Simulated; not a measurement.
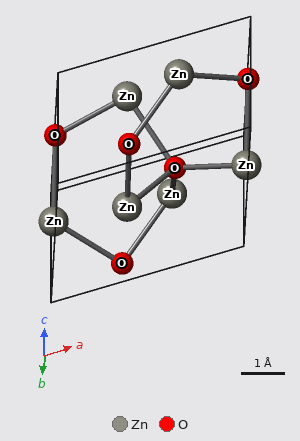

Normal modes of crystalline ZnO (a generated structure), space group P3₂21 (No. 154), at the zone centre. Style: ball-and-stick. Shown: the cell of the calculation, from a free direction.

The calculation used an electronic-structure code, DFT PBE, scalar-relativistic, plane waves, PAW. Set-up: plane-wave cutoff 420 eV; k-point mesh 6 × 6 × 10; occupations fixed; no spin polarisation.

Frequencies are those without the non-analytic (LO–TO) term.

Q: Which optical modes does it have, at what frequencies, and is it stable there?

A: The calculation's cell holds 6 atoms, so there are 15 optical modes, in 10 levels. The optical modes span 5E + 2A₁ + 3A₂. No level is unstable.

```tsv
level	symmetry	frequency (cm⁻¹)	activity
1	E	94	infrared- and Raman-active
2	A₁	140	Raman-active
3	A₂	176	infrared-active
4	E	237	infrared- and Raman-active
5	A₂	290	infrared-active
6	E	326	infrared- and Raman-active
7	E	369	infrared- and Raman-active
8	A₁	413	Raman-active
9	E	498	infrared- and Raman-active
10	A₂	558	infrared-active
```

The displacement patterns (one member of each degenerate set), 6 of the levels:

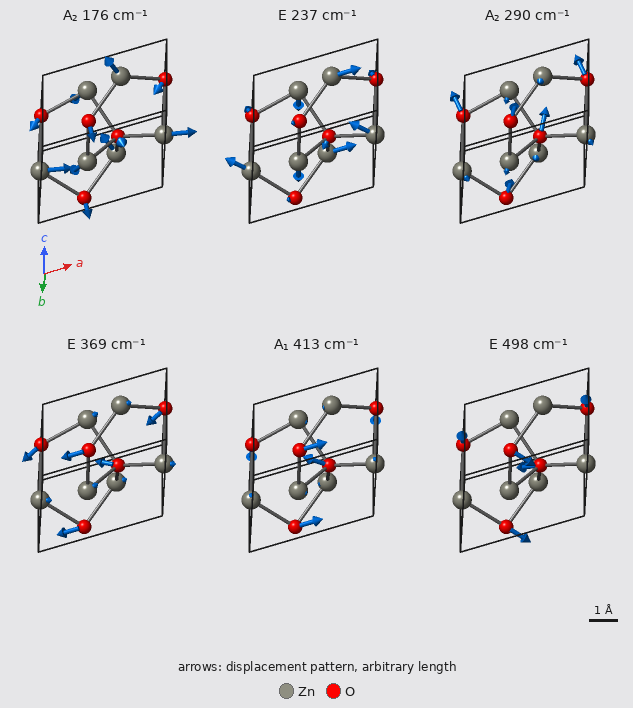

Timing: the PBE phonon run behind this needed 41 min on one thread of Arm Neoverse V1, with a peak memory of 2 GiB. Launch command: `dft run input.yaml --threads 1 --pin off --max-ram 2560MiB --backend cpu --events-out ev --progress --plain --runs-dir out`. The host was shared, and the program was a development build.
